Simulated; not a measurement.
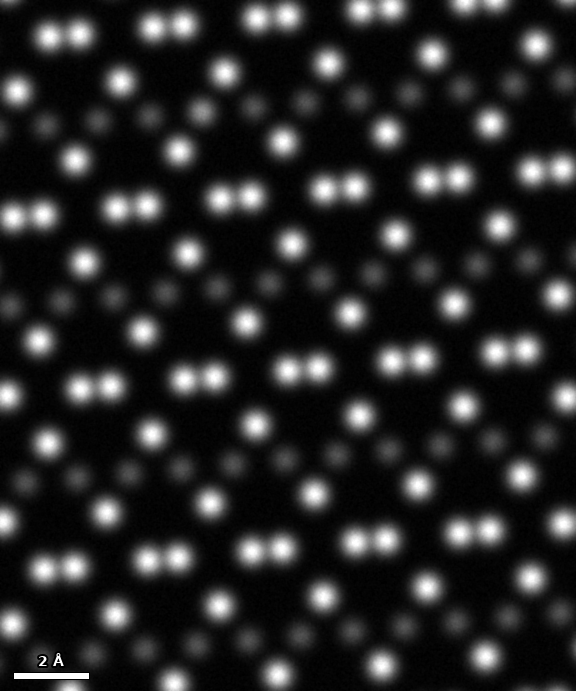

Dark-field STEM-like image of Al$_{3}$Ni$_{2}$ (P4/mbm, No. 127) along [111]. The image is simulated as a sum over atoms of Z^1.6, blurred by a 0.54 Å probe (no channelling). The display is stretched by a gamma of 0.8; percentages refer to the linear signal. Shot noise was added.

The sample is 2 repeats (19.9 Å) thick. One point defect was put into the perfect crystal, without relaxing the atoms around it. Brightness is counted from the darkest point of the image. Host structure: the geometry relaxed with DFT PBE, scalar-relativistic, plane waves, PAW; the starting structure was generated, so it need not be a known form of this composition.

> Where is the defect (in Å from the left and the top edge), and what does its contrast suggest?

At about 5 Å from the left and 3 Å from the top. The column is brighter, which points to a heavier atom. The column holds 2 atoms (Al) through the sample, and one Al site holds Ni (an antisite), so its peak rises to about 220 % of that of its equals.

Run time: the PBE cell relaxation behind this (10 atoms in its input) took 11 min on one thread (processor not recorded). Launch command: `dft run input.yaml --threads 1 --pin off --max-ram 2560MiB --backend cpu --events-out ev --progress --plain --runs-dir out`. The program was a development build.
